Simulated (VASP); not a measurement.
# Run report: Sb7Mo3, geometry relaxation (part 1 of 3)

Sb7Mo3 (20 atoms in the cell), computed with Kohn-Sham DFT of a periodic cell, PBEsol, VASP PAW PBE potentials, recommended, no spin polarisation (VASP 6.6.1).

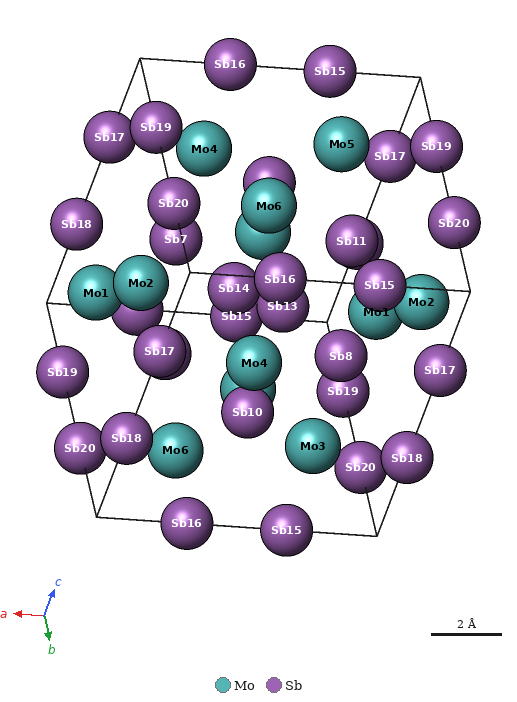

Figure 1. The starting structure (spheres-only view of the cell of the calculation, seen at an oblique angle; atoms are numbered from 1 in the order of the input). An atom can appear more than once, as a periodic image.

### INCAR
```
PREC = Accurate
ENCUT = 600
EDIFF = 1E-7
ISMEAR = 0
SIGMA = 0.03
LREAL = False
LASPH = True
NELM = 80
ALGO = Normal
ISIF = 3
LWAVE = False
LCHARG = False
GGA = PS
IBRION = 2
NSW = 90
EDIFFG = -0.005
KPAR = 4
```

### KPOINTS
```
Automatic mesh
0
Gamma
  4 4 4
```

### POSCAR
```
Sb7Mo3                                  
1.0
   -4.7707167927      4.7707167927      4.7694346096
    4.7707167927     -4.7707167927      4.7694346096
    4.7707167927      4.7707167927     -4.7694346096
  Mo              Sb            
     6    14
Direct
     0.0000000000000000    0.3423480380966751    0.3423480380966751
     0.0000000000000000    0.6576519619033250    0.6576519619033250
     0.3423480380966751    1.0000000000000000    0.3423480380966751
     0.6576519619033250    1.0000000000000000    0.6576519619033250
     0.3425282041955943    0.3425282041955943    1.0000000000000000
     0.6574717958044057    0.6574717958044057    1.0000000000000000
     0.7500000000000000    0.2500000000000000    0.5000000000000000
     0.2500000000000000    0.7500000000000000    0.5000000000000000
     0.5000000000000000    0.2498511792139161    0.7498511792139162
     0.5000000000000000    0.7501488207860838    0.2501488207860839
     0.2498511792139161    0.5000000000000000    0.7498511792139162
     0.7501488207860838    0.5000000000000000    0.2501488207860839
     0.3222487491069375    0.3222487491069375    0.3222243234841516
     0.6777512508930627    0.6777512508930627    0.6777756765158482
     0.3222487491069375    0.0000244256227856    0.0000000000000000
     0.6777512508930627    0.9999755743772143    0.0000000000000000
     0.0000244256227856    0.0000244256227856    0.6777756765158482
     0.9999755743772143    0.9999755743772143    0.3222243234841516
     0.0000244256227856    0.3222487491069375    1.0000000000000000
     0.9999755743772143    0.6777512508930627    0.0000000000000000
```

Machine: 4 threads of Intel Xeon (Sapphire Rapids), 256 GiB of memory available, shared host.

Launch command:
```bash
cat potpaw_PBE.64/Mo_sv/POTCAR potpaw_PBE.64/Sb/POTCAR > POTCAR
mpirun -np 4 vasp_std > vasp.out
```

### OSZICAR
```
N       E                     dE             d eps       ncg     rms          rms(c)
DAV:   1     0.161110733415E+04    0.16111E+04   -0.79128E+04  2760   0.167E+03
DAV:   2    -0.179614599109E+02   -0.16291E+04   -0.15884E+04  2764   0.383E+02
DAV:   3    -0.134490140285E+03   -0.11653E+03   -0.11345E+03  2928   0.956E+01
DAV:   4    -0.138948067849E+03   -0.44579E+01   -0.43846E+01  2984   0.178E+01
DAV:   5    -0.139088720781E+03   -0.14065E+00   -0.13999E+00  3104   0.308E+00    0.328E+01
DAV:   6    -0.137037180084E+03    0.20515E+01   -0.14447E+01  2960   0.116E+01    0.100E+01
DAV:   7    -0.136547404317E+03    0.48978E+00   -0.12027E+01  3008   0.773E+00    0.108E+01
DAV:   8    -0.135768122322E+03    0.77928E+00   -0.30905E+00  2864   0.530E+00    0.151E+00
DAV:   9    -0.135779093852E+03   -0.10972E-01   -0.32311E-01  3136   0.138E+00    0.113E+00
DAV:  10    -0.135771695691E+03    0.73982E-02   -0.45256E-02  3192   0.595E-01    0.849E-01
DAV:  11    -0.135767879551E+03    0.38161E-02   -0.16526E-02  3108   0.385E-01    0.356E-01
DAV:  12    -0.135767961411E+03   -0.81860E-04   -0.14709E-03  2848   0.120E-01    0.954E-02
DAV:  13    -0.135767938316E+03    0.23094E-04   -0.12854E-04  2912   0.349E-02    0.512E-02
DAV:  14    -0.135767927322E+03    0.10994E-04   -0.60924E-05  3160   0.192E-02    0.127E-02
DAV:  15    -0.135767927349E+03   -0.26710E-07   -0.66012E-06  3072   0.655E-03    0.389E-03
DAV:  16    -0.135767926830E+03    0.51864E-06   -0.74115E-07  2672   0.244E-03    0.153E-03
DAV:  17    -0.135767926623E+03    0.20683E-06   -0.62147E-08  1688   0.848E-04    0.111E-03
DAV:  18    -0.135767926602E+03    0.21089E-07   -0.16364E-08  1640   0.409E-04
   1 F= -.13576793E+03 E0= -.13576337E+03  d E =-.135768E+03
       N       E                     dE             d eps       ncg     rms          rms(c)
DAV:   1    -0.135767934074E+03   -0.74510E-05   -0.33084E-03  2520   0.258E-01    0.355E-02
DAV:   2    -0.135767939864E+03   -0.57896E-05   -0.25742E-04  2784   0.595E-02    0.144E-02
DAV:   3    -0.135767934308E+03    0.55562E-05   -0.34171E-05  2940   0.184E-02    0.682E-03
DAV:   4    -0.135767934493E+03   -0.18544E-06   -0.50427E-06  3056   0.843E-03    0.443E-03
DAV:   5    -0.135767934329E+03    0.16473E-06   -0.20592E-06  3120   0.550E-03    0.164E-03
DAV:   6    -0.135767934536E+03   -0.20782E-06   -0.20123E-07  1776   0.181E-03    0.126E-03
DAV:   7    -0.135767934704E+03   -0.16799E-06   -0.38785E-08  1400   0.631E-04    0.738E-04
DAV:   8    -0.135767934854E+03   -0.14995E-06   -0.11980E-08  1400   0.382E-04    0.197E-04
DAV:   9    -0.135767934886E+03   -0.32182E-07   -0.43983E-09  1392   0.195E-04
   2 F= -.13576793E+03 E0= -.13576335E+03  d E =-.828417E-05
```

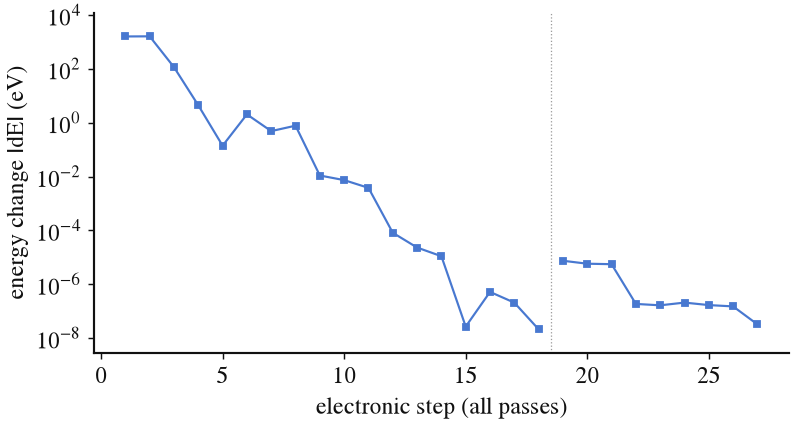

Figure 2. Convergence of the self-consistent field: energy change |dE| against the electronic step. Each stretch between dotted lines is the SCF of one geometry step of a relaxation. The 2 ionic steps take 9 to 18 electronic steps each. The density is held fixed in the first few steps, and dE rises again when its update begins.

### Parts of OUTCAR
```
PREC = Accurate
   ENCUT = 600
   EDIFF = 1E-7
   ISMEAR = 0
   LREAL = False
   LASPH = True
   NELM = 80
   ISIF = 3
   GGA = PS
   IBRION = 2
   NSW = 90
   EDIFFG = -0.005

 ion  position               nearest neighbor table
   1  0.000  0.342  0.342-  18 2.78  16 2.78  19 2.78  13 2.78  11 2.82  12 2.82   7 2.82   8 2.82
                             2 3.01
   2  0.000  0.658  0.658-  17 2.78  15 2.78  20 2.78  14 2.78  11 2.82  12 2.82   7 2.82   8 2.82
                             1 3.01
   3  0.342  0.000  0.342-  18 2.78  15 2.78  20 2.78  13 2.78   9 2.82  10 2.82   7 2.82   8 2.82
                             4 3.01
   4  0.658  0.000  0.658-  17 2.78  16 2.78  19 2.78  14 2.78   9 2.82  10 2.82   7 2.82   8 2.82
                             3 3.01
   5  0.343  0.343  0.000-  13 2.78  17 2.78  15 2.78  19 2.78   9 2.82  10 2.82  11 2.82  12 2.82
                             6 3.00
   6  0.657  0.657  0.000-  14 2.78  18 2.78  16 2.78  20 2.78   9 2.82  10 2.82  11 2.82  12 2.82
                             5 3.00
   7  0.750  0.250  0.500-   1 2.82   2 2.82   3 2.82   4 2.82  11 3.37  12 3.37   9 3.37  10 3.37
                            19 3.68  20 3.68  15 3.68  16 3.68  13 3.68  14 3.68  17 3.68  18 3.68
   8  0.250  0.750  0.500-   1 2.82   2 2.82   3 2.82   4 2.82   9 3.37  10 3.37  11 3.37  12 3.37
                            15 3.68  16 3.68  19 3.68  20 3.68  13 3.68  14 3.68  17 3.68  18 3.68
   9  0.500  0.250  0.750-   4 2.82   3 2.82   5 2.82   6 2.82   8 3.37   7 3.37  12 3.38  11 3.38
                            15 3.68  17 3.68  14 3.68  20 3.68  16 3.68  19 3.68  18 3.68  13 3.68
  10  0.500  0.750  0.250-   4 2.82   3 2.82   5 2.82   6 2.82   8 3.37   7 3.37  12 3.38  11 3.38
                            13 3.68  19 3.68  18 3.68  16 3.68  17 3.68  14 3.68  20 3.68  15 3.68
  11  0.250  0.500  0.750-   2 2.82   1 2.82   5 2.82   6 2.82   7 3.37   8 3.37  10 3.38   9 3.38
                            19 3.68  17 3.68  14 3.68  16 3.68  20 3.68  15 3.68  18 3.68  13 3.68
  12  0.750  0.500  0.250-   2 2.82   1 2.82   5 2.82   6 2.82   7 3.37   8 3.37  10 3.38   9 3.38
                            13 3.68  15 3.68  18 3.68  20 3.68  17 3.68  14 3.68  16 3.68  19 3.68
  13  0.322  0.322  0.322-   1 2.78   3 2.78   5 2.78  14 2.94  18 3.07  15 3.07  19 3.07  10 3.68
                            12 3.68  11 3.68   9 3.68   7 3.68   8 3.68
  14  0.678  0.678  0.678-   2 2.78   4 2.78   6 2.78  13 2.94  17 3.07  16 3.07  20 3.07   9 3.68
                            11 3.68  10 3.68  12 3.68   7 3.68   8 3.68
  15  0.322  0.000  0.000-   2 2.78   3 2.78   5 2.78  16 2.94  20 3.07  17 3.07  13 3.07   9 3.68
                            12 3.68  11 3.68  10 3.68   8 3.68   7 3.68
  16  0.678  1.000  0.000-   1 2.78   4 2.78   6 2.78  15 2.94  19 3.07  18 3.07  14 3.07  11 3.68
                            10 3.68   9 3.68  12 3.68   7 3.68   8 3.68
  17  0.000  0.000  0.678-   2 2.78   4 2.78   5 2.78  18 2.94  14 3.07  15 3.07  19 3.07   9 3.68
                            11 3.68  12 3.68  10 3.68   7 3.68   8 3.68
  18  1.000  1.000  0.322-   1 2.78   3 2.78   6 2.78  17 2.94  13 3.07  16 3.07  20 3.07  10 3.68
                            12 3.68  11 3.68   9 3.68   7 3.68   8 3.68
  19  0.000  0.322  0.000-   1 2.78   4 2.78   5 2.78  20 2.94  16 3.07  17 3.07  13 3.07  11 3.68
                            10 3.68   9 3.68  12 3.68   7 3.68   8 3.68
  20  1.000  0.678  0.000-   2 2.78   3 2.78   6 2.78  19 2.94  15 3.07  18 3.07  14 3.07   9 3.68
                            12 3.68  11 3.68  10 3.68   8 3.68   7 3.68

  LATTYP: Found a body centered tetragonal cell.
 ALAT       =     9.5414335854
 C/A-ratio  =     0.9997312389

  Lattice vectors:

 A1 = (  -4.7707167927,   4.7707167927,   4.7694346096)
 A2 = (   4.7707167927,  -4.7707167927,   4.7694346096)
 A3 = (   4.7707167927,   4.7707167927,  -4.7694346096)

Analysis of symmetry for initial positions (statically):
=====================================================================
 Subroutine PRICEL returns:
 Original cell was already a primitive cell.

 Routine SETGRP: Setting up the symmetry group for a
 body centered tetragonal supercell.

 Subroutine GETGRP returns: Found 16 space group operations
 (whereof 16 operations were pure point group operations)
 out of a pool of 16 trial point group operations.

The static configuration has the point symmetry D_4h.

Analysis of symmetry for dynamics (positions and initial velocities):
=====================================================================
 Subroutine PRICEL returns:
 Original cell was already a primitive cell.

 Routine SETGRP: Setting up the symmetry group for a
 body centered tetragonal supercell.

 Subroutine GETGRP returns: Found 16 space group operations
 (whereof 16 operations were pure point group operations)
 out of a pool of 16 trial point group operations.

The dynamic configuration has the point symmetry D_4h.

 Subroutine INISYM returns: Found 16 space group operations
 (whereof 16 operations are pure point group operations),
 and found     1 'primitive' translations

----------------------------------------------------------------------------------------

                                     Primitive cell

  volume of cell :     434.2043

  direct lattice vectors                    reciprocal lattice vectors
    -4.770716793  4.770716793  4.769434610     0.000000000  0.104806054  0.104834229
     4.770716793 -4.770716793  4.769434610     0.104806054  0.000000000  0.104834229
     4.770716793  4.770716793 -4.769434610     0.104806054  0.104806054  0.000000000

  length of vectors
     8.262383671  8.262383671  8.262383671     0.148238067  0.148238067  0.148218142

  position of ions in fractional coordinates (direct lattice)
     0.000000000  0.342348038  0.342348038
     0.000000000  0.657651962  0.657651962
     0.342348038  0.000000000  0.342348038
     0.657651962  0.000000000  0.657651962
     0.342528204  0.342528204  0.000000000
     0.657471796  0.657471796  0.000000000
     0.750000000  0.250000000  0.500000000
     0.250000000  0.750000000  0.500000000
     0.500000000  0.249851179  0.749851179
     0.500000000  0.750148821  0.250148821
     0.249851179  0.500000000  0.749851179
     0.750148821  0.500000000  0.250148821
     0.322248749  0.322248749  0.322224323
     0.677751251  0.677751251  0.677775677
     0.322248749  0.000024426  0.000000000
     0.677751251  0.999975574  0.000000000
     0.000024426  0.000024426  0.677775677
     0.999975574  0.999975574  0.322224323
     0.000024426  0.322248749  0.000000000
     0.999975574  0.677751251  0.000000000

  ion indices of the primitive-cell ions
   primitive index   ion index
                 1           1
                 2           2
                 3           3
                 4           4
                 5           5
                 6           6
                 7           7
                 8           8
                 9           9
                10          10
                11          11
                12          12
                13          13
                14          14
                15          15
                16          16
                17          17
                18          18
                19          19
                20          20

----------------------------------------------------------------------------------------

 KPOINTS: Automatic mesh

Automatic generation of k-mesh.
 Grid dimensions read from file:
 generate k-points for:    4    4    4

 Generating k-lattice:

  Cartesian coordinates                     Fractional coordinates (reciprocal lattice)
     0.000000000  0.026201513  0.026208557     0.250000000  0.000000000  0.000000000
     0.026201513  0.000000000  0.026208557     0.000000000  0.250000000  0.000000000
     0.026201513  0.026201513  0.000000000     0.000000000  0.000000000  0.250000000

  Length of vectors
     0.037059517  0.037059517  0.037054536

  Shift w.r.t. Gamma in fractional coordinates (k-lattice)
     0.000000000  0.000000000  0.000000000

 Subroutine IBZKPT returns following result:
 ===========================================

 Found     13 irreducible k-points:

 Following reciprocal coordinates:
            Coordinates               Weight
  0.000000  0.000000  0.000000      1.000000
  0.250000 -0.000000  0.000000      8.000000
  0.500000 -0.000000  0.000000      4.000000
  0.250000  0.250000  0.000000      8.000000
  0.500000  0.250000  0.000000     16.000000
 -0.250000  0.250000  0.000000      4.000000
  0.500000  0.500000  0.000000      2.000000
  0.250000  0.250000  0.250000      2.000000
 -0.250000  0.250000  0.250000      4.000000
  0.500000  0.500000  0.250000      4.000000
 -0.250000  0.500000  0.250000      8.000000
 -0.250000 -0.250000  0.250000      2.000000
  0.500000  0.500000  0.500000      1.000000
```

The PBEsol cell relaxation behind this (20 atoms in its input) needed 13 min on 4 MPI ranks of Intel Xeon Platinum 8488C (Sapphire Rapids). The machine was shared with other jobs, which can slow a run.
